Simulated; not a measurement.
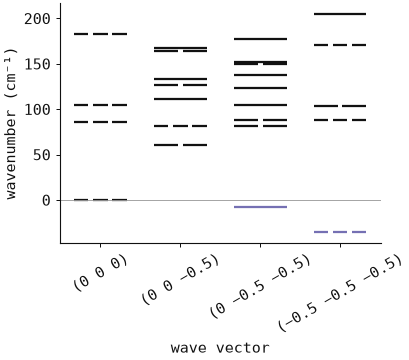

**Figure.** Phonon frequencies at several wave vectors (in fractions of the reciprocal vectors of the given cell) for GaPt₃, space group Pm-3m (No. 221) (cell built by us, not taken from a database). Imaginary frequencies are drawn as negative.

Imaginary modes appear at (0 −0.5 −0.5) and (−0.5 −0.5 −0.5), the softest at 34.9i cm⁻¹, so the structure is dynamically unstable. The highest mode among the wave vectors computed lies at 204.4 cm⁻¹, at (−0.5 −0.5 −0.5).

Calculation: harmonic phonon frequencies at the irreducible points of a q mesh with atoms at rest in the given cell, q in fractions of the reciprocal cell vectors, no long-range term at q = 0, imaginary frequencies are negative, the first points where there are many; plane waves with PAW datasets. Level: PBE, no spin polarisation.

wave cutoff 420 eV; k mesh 12×12×12; occupations Fermi–Dirac; smearing width 0.15 eV; pressure 0 GPa; phonon method linear response; q mesh 2×2×2.

Structure:
```xyz
4
Lattice="3.9447 0.0000 0.0000 0.0000 3.9447 0.0000 0.0000 0.0000 3.9447" Properties=species:S:1:pos:R:3 pbc="T T T"
Ga    1.9723    1.9723    1.9723
Pt    1.9723    0.0000    0.0000
Pt    0.0000    1.9723    0.0000
Pt    0.0000    0.0000    1.9723
```

Keep in mind: levels loosely converged; metal sensitive to the k mesh; vibrations at or below zero.

The PBE phonon run behind this needed 71 min on one thread of Intel Xeon at 2.5 GHz (Skylake/Cascade Lake), with a peak memory of 1.9 GiB. The command was `dft run input.yaml --threads 1 --pin off --max-ram 2560MiB --backend cpu --events-out ev --progress --plain --runs-dir out`. The host was shared with other jobs. The program was a development build.
